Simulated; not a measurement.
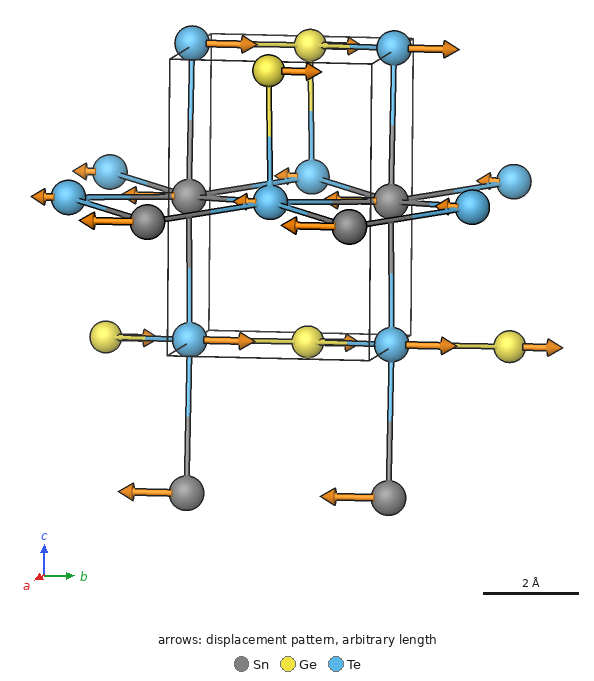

Lattice vibrations of a crystal of SnGeTe2 (a generated structure), space group Pm (No. 6), at the zone centre. The optical levels lie at 40, 42, 54, 73, 77, 84, 99, 110, 132 cm⁻¹. One mode is drawn. The orange arrows are the displacements of the atoms (eigenvector over the root of the mass), of arbitrary overall length and sign. Style: ball-and-stick. Shown: the cell of the calculation, slightly off an axis.

Computed with DFT PBE, scalar-relativistic, plane waves, PAW. Settings: plane-wave cutoff 420 eV; k-point mesh 8 × 8 × 6; occupations gaussian; smearing width 0.01 eV; no spin polarisation.

Frequencies are those without the non-analytic (LO–TO) term.

### Which of these frequencies is the drawn mode's?

The level at 40 cm⁻¹. This is the A″ mode, the lowest optical level, infrared- and Raman-active by symmetry. The Sn and Te (1b) sublattices move against the Te (1a) and Ge sublattices, along b; it mainly bends the Sn–Te, Ge–Te bonds; the kinetic energy is shared as Te 46 %, Sn 40 %, Ge 14 %.

Run time: the PBE phonon run behind this took 23 min on one thread of Intel Xeon 6975P-C (Granite Rapids), with a peak memory of 1.9 GiB. Launch command: `dft run input.yaml --threads 1 --pin off --max-ram 3072MiB --backend cpu --events-out ev --progress --plain --runs-dir out`. The host was shared, so the time is rough. The program was a development build.
